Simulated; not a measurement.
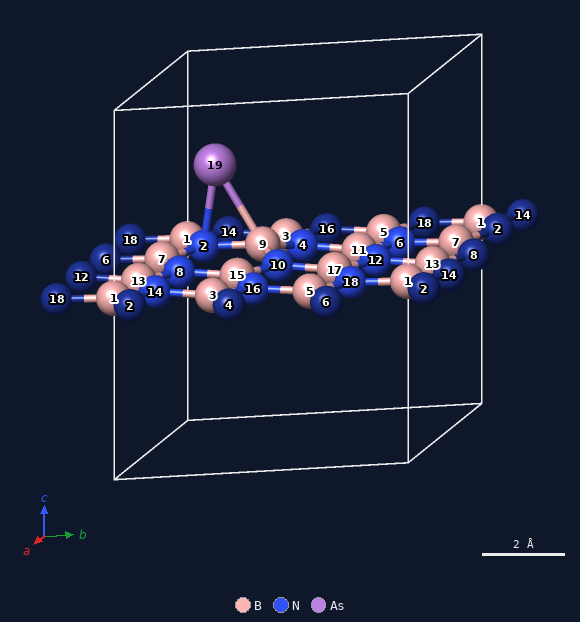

Fig. 1: The structure as given in the input (ball-and-stick view of the cell of the calculation, with the vacuum cut short, seen slightly off an axis; neighbours outside the cell are drawn fainter; atoms are numbered from 1 in the order of the input). An atom can appear more than once, as a periodic image. Near neighbours in the periodic cell (some may lie outside the picture): B has 3 N at 1.43 to 1.48 Å; N has 1 As at 2.08 Å and 3 B at 1.48 to 1.50 Å; N has 3 B at 1.43 to 1.47 Å; B has 1 As at 2.28 Å and 3 N at 1.47 to 1.50 Å; As has 1 B at 2.28 Å and 1 N at 2.08 Å.

**Nudged elastic band, with input and output: B9AsN9 (part 1 of 3)**

The run: nudged elastic band of B9AsN9 (slab, 19 atoms in the cell). Method and program: DFT PBEsol, scalar-relativistic, plane waves, PAW, PAW set soft_1.

The run did not end well. It belongs to a series of runs on one base structure; here: band between the two ends. Figures and captions count atoms from 1; the log counts them from 0 in places.

The input:
```yaml
crystal:
  lattice:
    - [7.53, 0.0, 0.0]
    - [-3.765, 6.521171, 0.0]
    - [0.0, 0.0, 13.0]
  atoms:
    - { symbol: B, position: [-0.00736294, -0.00345954, 0.07786741] }
    - { symbol: "N", position: [0.21942337, 0.10907203, 0.08599253] }
    - { symbol: B, position: [-0.00060347, 0.3350857, 0.07313892] }
    - { symbol: "N", position: [0.21965115, 0.44604019, 0.07647442] }
    - { symbol: B, position: [-0.00192285, 0.6664054, 0.07035783] }
    - { symbol: "N", position: [0.22029441, 0.77729982, 0.07075737] }
    - { symbol: B, position: [0.33366562, -0.00347117, 0.07787348] }
    - { symbol: "N", position: [0.55422291, 0.1114423, 0.0746997] }
    - { symbol: B, position: [0.33425977, 0.3387696, 0.09586968] }
    - { symbol: "N", position: [0.55614728, 0.44603127, 0.07657958] }
    - { symbol: B, position: [0.33131922, 0.66586933, 0.07351326] }
    - { symbol: "N", position: [0.55398576, 0.77819545, 0.07519399] }
    - { symbol: B, position: [0.66467626, -0.00042386, 0.07429641] }
    - { symbol: "N", position: [0.88698997, 0.11145247, 0.07464533] }
    - { symbol: B, position: [0.66542695, 0.33507654, 0.07319776] }
    - { symbol: "N", position: [0.88728566, 0.44483647, 0.06935437] }
    - { symbol: B, position: [0.66434302, 0.66587047, 0.07357455] }
    - { symbol: "N", position: [0.88677919, 0.77730462, 0.07078755] }
    - { symbol: As, position: [0.241322, 0.15323122, 0.24428785], spin: 0.24 }
magnetization:
  spin_polarized: true
basis:
  ecutwfc: 420.0
kpoints:
  mp_grid: { grid: [2, 2, 1] }
hamiltonian:
  xc: pbesol
  pseudopotentials: { kind: paw, paw: { folder: soft_1 } }
scf:
  occupations: { method: gaussian, width: 0.02 }
  lower_state_search: "off"
neb:
  images: 5
  f_tol: 0.05
  initial_path: linear
  max_iterations: 46
  final_atoms:
    - { symbol: B, position: [-0.00192284, -0.00026125, 0.07035783] }
    - { symbol: "N", position: [0.22029442, 0.11063317, 0.07075737] }
    - { symbol: B, position: [-0.00736293, 0.32987381, 0.07786741] }
    - { symbol: "N", position: [0.21942338, 0.44240538, 0.08599253] }
    - { symbol: B, position: [-0.00060346, 0.66841905, 0.07313892] }
    - { symbol: "N", position: [0.21965116, 0.77937354, 0.07647442] }
    - { symbol: B, position: [0.33131923, -0.00079732, 0.07351326] }
    - { symbol: "N", position: [0.55398577, 0.1115288, 0.07519399] }
    - { symbol: B, position: [0.33366563, 0.32986218, 0.07787348] }
    - { symbol: "N", position: [0.55422292, 0.44477565, 0.0746997] }
    - { symbol: B, position: [0.33425978, 0.67210295, 0.09586968] }
    - { symbol: "N", position: [0.55614729, 0.77936462, 0.07657958] }
    - { symbol: B, position: [0.66434303, -0.00079618, 0.07357455] }
    - { symbol: "N", position: [0.8867792, 0.11063797, 0.07078755] }
    - { symbol: B, position: [0.66467627, 0.33290949, 0.07429641] }
    - { symbol: "N", position: [0.88698998, 0.44478582, 0.07464533] }
    - { symbol: B, position: [0.66542696, 0.66840989, 0.07319776] }
    - { symbol: "N", position: [0.88728567, 0.77816982, 0.06935437] }
    - { symbol: As, position: [0.24132201, 0.48656457, 0.24428785] }
  order_check: true
```

Hardware: 2 threads of INTEL XEON PLATINUM @ 2.10GHz (Emerald Rapids), 24 GiB of memory available, shared host.

Run as:
```bash
dft run input.yaml --threads 2 --pin off --max-ram 5120MiB --backend cpu --events-out ev --progress --plain --runs-dir out
```

Log:
```
Warning: neb: disabling space-group detection — the band's intermediate images generally break the endpoint symmetry, so no spatial operation reduces the k-mesh or symmetrises the density, except that a semilocal band can use its path's symmetry ahead of convergence; time reversal is kept, so that k and −k are solved as one point where they differ and the mesh holds both, and exact exchange and, on two spinor components, a DFT+U term hold to it where the run has them: on two components no moment then forms, and a state that bears one, which a typed moment (crystal.atoms[].spin; refused beside efield: under a hybrid functional) reaches, can lie lower, under hf by electronvolts; crystal.symmetry.detect: false (a key that needs symmetry detection or time reversal refuses this as the deck is read) with time_reversal: false beside it drops time reversal too
Warning: [file] the record states the generating functional pbe (its physics header spells it `PBE`), which answers neither for hamiltonian.xc's functional nor for the pbesol family's — results may be inconsistent (PPs are generated against a specific XC)
Warning: [file] the record states the generating functional pbe (its physics header spells it `PBE`), which answers neither for hamiltonian.xc's functional nor for the pbesol family's — results may be inconsistent (PPs are generated against a specific XC)
Warning: [file] the record states the generating functional pbe (its physics header spells it `PBE`), which answers neither for hamiltonian.xc's functional nor for the pbesol family's — results may be inconsistent (PPs are generated against a specific XC)
Engine: dft, x86_64-unknown-linux-gnu
Pseudopotentials: kind: paw
Pseudopotential: B, paw, valence charge 3, recommended cutoff 420 eV (normal), [file]
Pseudopotential: N, paw, valence charge 5, recommended cutoff 420 eV (normal), [file]
Pseudopotential: As, paw, valence charge 15, recommended cutoff 420 eV (normal), [file]
Functional definition: PBEsol
  exchange = pbesol_x
  correlation = pbesol_c
parallel-image band execution: 2 concurrent image workers
NEB image 0
Crystal: 19 atoms, lattice volume = 638.357 Å³
Basis set: ecut = 420 eV, 12523 PW (Γ), exchange–correlation on 108×108×180 points (8 copies of the dense FFT grid, shifted against one another)
Bands: 63, of which v1, the nominal top of the filled ones, is band 44 counted from 1 (43 counted from 0)
Symmetry: 1 space group operations
k-points: 4
Non-local potential: B, projectors of the file, l = 0: 2, l = 1: 2, l = 2: 1
Non-local potential: N, projectors of the file, l = 0: 2, l = 1: 2, l = 2: 1
Non-local potential: As, projectors of the file, l = 0: 2, l = 1: 2, l = 2: 3, l = 3: 1
PAW form: soft (Blöchl's): semilocal exchange-correlation on the pseudo side does not see the compensation charge
PAW frozen core: B, regenerated for the run's functional, and the local potential with it (the file was generated under x = pbe(κ = 0.804, μ = 0.2195149727645171), c = pbe(β = 0.06672455060314922))
PAW frozen core: N, regenerated for the run's functional, and the local potential with it (the file was generated under x = pbe(κ = 0.804, μ = 0.2195149727645171), c = pbe(β = 0.06672455060314922))
PAW frozen core: As, regenerated for the run's functional, and the local potential with it (the file was generated under x = pbe(κ = 0.804, μ = 0.2195149727645171), c = pbe(β = 0.06672455060314922))
PAW one-centre angular grid: B, 110 points (default); XC on 64 Gauss nodes
PAW one-centre angular grid: N, 110 points (default); XC on 64 Gauss nodes
PAW one-centre angular grid: As, 590 points (default); XC on 64 Gauss nodes
Initial density: superposition of atomic densities (neutral atoms: chi_scale 0, normalization atom)
Starting moments: Σ|m| = 0.24 μB on 1 of 19 sites
Initial wavefunctions: pseudopotential atomic-orbital guess
Functional: x = pbesol(κ = 0.804, μ = 0.12345679012345678), c = pbesol(β = 0.046)
SCF iter   1: F=—  HF=-9629.495947 eV  |F-HF|=—  |Δ(HF+E_count)|=         —  Δρ=4.11e-2 (↑4.11e-2 ↓4.10e-2)  dr2=4.88e1  dr2_m=9.65e-2  M=0.025 μB ∫|m|=0.040 μB  β_m=0.30  ethr=3.10e-3  ⟨swp⟩=8.8  Hψ=2722  notcnv=0  defer=38
preconditioner: auto → Resta (q_TF=auto, 1.957 Å⁻¹)  ε∞=1.7  [insulator: Δε(μ)=0.051 eV  Ē_g=13.403 eV  σ=0.020 eV  W_gap=0.93  n_scr=86 (ndim 8)  ℏωp=11.3 eV  f_vac=0.623  D(μ)=3.83/eV (n_scr^D=10)  ε∞_Penn≈1.7  vacuum switching on, ρ_ref=1.3e-2 e/Å³]
spin=Collinear: Resta preconditioning applied to the charge; magnetization (m = ρ↑ − ρ↓) channel mixes plain (no charge-response kernel on spin).
SCF iter   2: F=—  HF=-9616.422404 eV  |F-HF|=—  |Δ(HF+E_count)|=    1.31e1  Δρ=1.96e-2 (↑1.96e-2 ↓1.95e-2)  dr2=9.04e0  dr2_m=5.52e-2  M=0.329 μB ∫|m|=0.334 μB  β_m=0.30  ethr=3.10e-3  ⟨swp⟩=4.0  Hψ=1167  notcnv=0  defer=108
SCF iter   3: F=—  HF=-9613.766065 eV  |F-HF|=—  |Δ(HF+E_count)|=    2.66e0  Δρ=1.15e-2 (↑1.15e-2 ↓1.12e-2)  dr2=1.81e0  dr2_m=1.12e-1  M=0.988 μB ∫|m|=0.993 μB  β_m=1.00  ethr=3.10e-3  ⟨swp⟩=3.8  Hψ=981  notcnv=0  defer=96
SCF iter   4: F=—  HF=-9613.437287 eV  |F-HF|=—  |Δ(HF+E_count)|=   3.29e-1  Δρ=3.16e-3 (↑3.16e-3 ↓3.13e-3)  dr2=1.27e-1  dr2_m=3.71e-3  M=1.000 μB ∫|m|=1.060 μB  β_m=1.00  ethr=2.08e-3  ⟨swp⟩=4.8  Hψ=971  notcnv=0  defer=96
SCF iter   5: F=—  HF=-9613.438816 eV  |F-HF|=—  |Δ(HF+E_count)|=   1.53e-3  Δρ=1.01e-3 (↑1.01e-3 ↓9.82e-4)  dr2=1.41e-2  dr2_m=1.29e-4  M=1.000 μB ∫|m|=1.076 μB  β_m=0.30  ethr=1.46e-4  ⟨swp⟩=3.8  Hψ=781  notcnv=0  defer=96
Mixer restart at iter 5: flushing history
spin-set hold released at iteration 5 (site moments contracting): the magnetisation degrees of freedom join the quasi-Newton model from the next iteration; the mixer history was flushed
SCF iter   6: F=—  HF=-9613.443145 eV  |F-HF|=—  |Δ(HF+E_count)|=   4.33e-3  Δρ=7.05e-4 (↑7.05e-4 ↓6.88e-4)  dr2=6.76e-3  dr2_m=8.12e-5  M=1.000 μB ∫|m|=1.077 μB  β_m=0.64  ethr=1.62e-5  ⟨swp⟩=2.1  Hψ=590  notcnv=0  defer=96
SCF iter   7: F=—  HF=-9613.449011 eV  |F-HF|=—  |Δ(HF+E_count)|=   5.87e-3  Δρ=1.14e-4 (↑1.14e-4 ↓1.08e-4)  dr2=3.07e-4  dr2_m=1.01e-5  M=1.000 μB ∫|m|=1.080 μB  β_m=0.61  ethr=7.77e-6  ⟨swp⟩=3.0  Hψ=794  notcnv=0  defer=96
SCF iter   8: F=—  HF=-9613.449032 eV  |F-HF|=—  |Δ(HF+E_count)|=   2.10e-5  Δρ=4.43e-5 (↑3.96e-5 ↓4.43e-5)  dr2=3.77e-5  dr2_m=2.75e-6  M=1.000 μB ∫|m|=1.080 μB  β_m=0.65  ethr=3.52e-7  ⟨swp⟩=2.0  Hψ=756  notcnv=0  defer=96
SCF iter   9: F=—  HF=-9613.448878 eV  |F-HF|=—  |Δ(HF+E_count)|=   1.55e-4  Δρ=1.84e-5 (↑1.84e-5 ↓1.48e-5)  dr2=9.71e-6  dr2_m=2.77e-7  M=1.000 μB ∫|m|=1.081 μB  β_m=0.61  ethr=4.33e-8  ⟨swp⟩=2.0  Hψ=764  notcnv=0  defer=96
SCF iter  10: F=—  HF=-9613.448878 eV  |F-HF|=—  |Δ(HF+E_count)|=   6.20e-7  Δρ=5.63e-6 (↑4.53e-6 ↓5.63e-6)  dr2=1.04e-6  dr2_m=3.23e-8  M=1.000 μB ∫|m|=1.081 μB  β_m=0.56  ethr=1.12e-8  ⟨swp⟩=2.0  Hψ=756  notcnv=0  defer=96
iter 11 did not close the SCF: its close was put off for a magnetic moment that had not settled (scf_convergence_deferred on its scf_iter line)
SCF iter  11: F=-9613.448878 eV  HF=-9613.448878 eV  |F-HF|=6.64e-8  |Δ(HF+E_count)|=   7.89e-8  Δρ=2.13e-6 (↑2.02e-6 ↓2.13e-6)  dr2=4.45e-8  dr2_m=1.19e-8  M=1.000 μB ∫|m|=1.081 μB  β_m=0.65  ethr=1.15e-10  ⟨swp⟩=3.0  Hψ=1783  notcnv=0
iter 12 did not close the SCF: its close was put off for a magnetic moment that had not settled (scf_convergence_deferred on its scf_iter line)
SCF iter  12: F=-9613.448878 eV  HF=-9613.448878 eV  |F-HF|=5.63e-9  |Δ(HF+E_count)|=   7.90e-8  Δρ=9.63e-7 (↑9.63e-7 ↓9.43e-7)  dr2=8.65e-9  dr2_m=3.12e-9  M=1.000 μB ∫|m|=1.081 μB  β_m=0.68  ethr=5.12e-11  ⟨swp⟩=2.0  Hψ=1489  notcnv=0
iter 13 did not close the SCF: its close was put off for a magnetic moment that had not settled (scf_convergence_deferred on its scf_iter line)
SCF iter  13: F=-9613.448878 eV  HF=-9613.448878 eV  |F-HF|=8.40e-10  |Δ(HF+E_count)|=   1.14e-8  Δρ=3.60e-7 (↑3.33e-7 ↓3.60e-7)  dr2=5.08e-10  dr2_m=5.93e-10  M=1.000 μB ∫|m|=1.081 μB  β_m=0.73  ethr=9.94e-12  ⟨swp⟩=2.0  Hψ=1448  notcnv=0
SCF iter  14: F=-9613.448878 eV  HF=-9613.448878 eV  |F-HF|=1.42e-10  |Δ(HF+E_count)|=   1.54e-9  Δρ=1.55e-7 (↑1.55e-7 ↓1.52e-7)  dr2=1.28e-10  dr2_m=1.10e-10  M=1.000 μB ∫|m|=1.081 μB  ethr=1.00e-12  ⟨swp⟩=1.1  Hψ=1289  notcnv=0
SCF 1 converged in 14 iterations: F = -9613.448878 eV  dr2 = 1.28e-10
  greatest PAW one-centre occupation: 0.999 electrons in one spin orbital (limit 2), on the As atom at site 18 (counted from 0), in its partial waves of l = 2
NSCF: frozen V_eff on 4 k-points
NEB image 6
SCF iter   1: F=—  HF=-9629.495905 eV  |F-HF|=—  |Δ(HF+E_count)|=         —  Δρ=4.11e-2 (↑4.11e-2 ↓4.10e-2)  dr2=4.88e1  dr2_m=9.65e-2  M=0.025 μB ∫|m|=0.040 μB  β_m=0.30  ethr=3.10e-3  ⟨swp⟩=8.8  Hψ=2730  notcnv=0  defer=40
[...]
preconditioner: auto → Resta (q_TF=auto, 1.957 Å⁻¹)  ε∞=1.7  [insulator: Δε(μ)=0.051 eV  Ē_g=13.402 eV  σ=0.020 eV  W_gap=0.93  n_scr=86 (ndim 8)  ℏωp=11.3 eV  f_vac=0.623  D(μ)=3.83/eV (n_scr^D=10)  ε∞_Penn≈1.7  vacuum switching on, ρ_ref=1.3e-2 e/Å³]
spin=Collinear: Resta preconditioning applied to the charge; magnetization (m = ρ↑ − ρ↓) channel mixes plain (no charge-response kernel on spin).
Mixer restart at iter 5: flushing history
spin-set hold released at iteration 5 (site moments contracting): the magnetisation degrees of freedom join the quasi-Newton model from the next iteration; the mixer history was flushed
NSCF: frozen V_eff on 4 k-points
NEB end point (image 0): max|allowed force component| = 7.402e-3 eV/Å (the criterion of neb.relax_end_points is 1.000e-2)
NEB end point (image 6): max|allowed force component| = 7.403e-3 eV/Å (the criterion of neb.relax_end_points is 1.000e-2)
NEB image 1
preconditioner: auto → Resta (q_TF=auto, 1.957 Å⁻¹)  ε∞=1.7  [insulator: Δε(μ)=0.023 eV  Ē_g=13.407 eV  σ=0.020 eV  W_gap=0.58  n_scr=86 (ndim 8)  ℏωp=11.3 eV  f_vac=0.623  D(μ)=11.07/eV (n_scr^D=66)  ε∞_Penn≈1.7  vacuum switching on, ρ_ref=1.3e-2 e/Å³]
spin=Collinear: Resta preconditioning applied to the charge; magnetization (m = ρ↑ − ρ↓) channel mixes plain (no charge-response kernel on spin).
Mixer restart at iter 5: flushing history
spin-set hold released at iteration 5 (site moments contracting): the magnetisation degrees of freedom join the quasi-Newton model from the next iteration; the mixer history was flushed
```

Timing: the PBEsol path search behind this (19 atoms in its input) was stopped at its time limit after 52 min of wall time on 2 threads of Intel Xeon Platinum 8581C (Emerald Rapids). The machine was shared with other jobs. The program was a development build.
